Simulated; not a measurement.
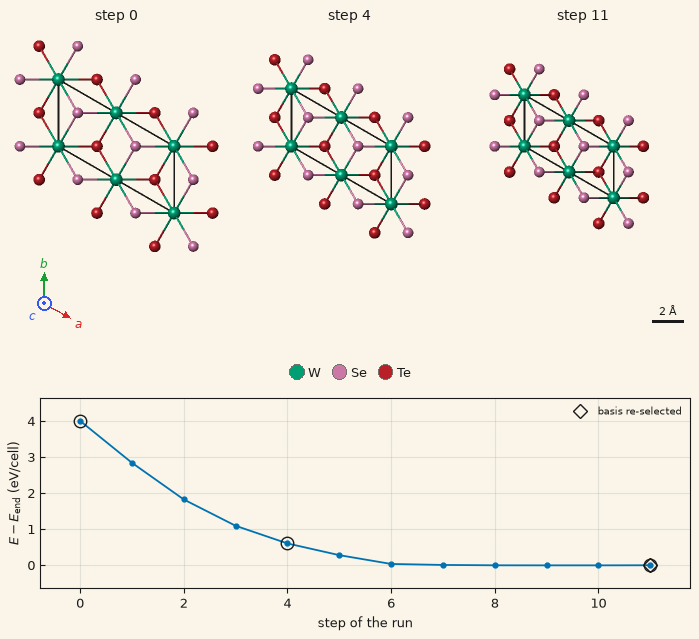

Frames of a relaxation of a slab of composition TeWSe, marked on the history of the run. Style: ball-and-stick. Shown: the 2 × 1 repeat of the cell, outlined in the plane, without the vacuum, along the c axis.

All numbers below come from DFT, PBE, plane waves, PAW. (plane-wave cutoff 420 eV; k-point mesh 6 × 6 × 1; occupations fermi dirac; smearing width 0.02 eV; no spin polarisation; cell and atoms relaxed; force threshold 0.005 eV/Å)

Describe the path.

After 10 accepted moves (11 points after the start) the energy has fallen by 4.008 eV per cell of the calculation. Largest force component: 2.9 eV/Å at the start, 0.004 eV/Å at the end. The SCF was repeated once at an unchanged geometry on a basis and grid sized afresh for the cell, which shifted the energy by 2.5 meV per cell of the calculation at most. The largest move relative to the cell and the layer's centre is that of the W atom, 0.11 Å along the normal (+c). Largest moves by element: W 0.11 Å, Te 0.07 Å, Se 0.03 Å. In the plane the drawn cell goes a 8.781 → 6.770 Å (−22.9 %), b 4.391 → 3.385 Å (−22.9 %). Near-neighbour distances that change, for instance: Te–Te 4.391 → 3.385 Å, Se–W 3.100 → 2.552 Å, Te–W 3.100 → 2.773 Å. Among the angles between lasting bonds that change: Te–W–Te 90.2° → 75.2°, W–Te–W 90.2° → 75.2°, Se–W–Te 89.8° → 100.7°. The program noted that it reset the height of the cell. Cost: 19 s on 1 × NVIDIA H100 80GB HBM3 with 2 threads of AMD EPYC 7R13 Processor (Zen 3), with other jobs on the host, peak memory 1.4 GiB. Energy changes below include the shifts from bases selected anew. From step 0 to 4: the Se atom moves most (0.37 Å), energy −3.402 eV per cell of the calculation. From step 4 to 11: the Se atom moves most (0.34 Å), energy −0.605 eV per cell of the calculation.

```csv
step,"E − E(0), meV/atom","largest force component, eV/Å",note
0,0.00,2.8557,
1,-387.87,2.1267,
2,-727.18,0.8946,
3,-970.69,0.6338,
4,-1134.14,1.2689,
5,-1242.38,0.3677,
6,-1323.80,0.5624,
7,-1332.95,0.1971,
8,-1336.27,0.0431,
9,-1336.73,0.0266,
10,-1336.74,0.0030,
11,-1335.90,0.0040,"same geometry, new basis"
```
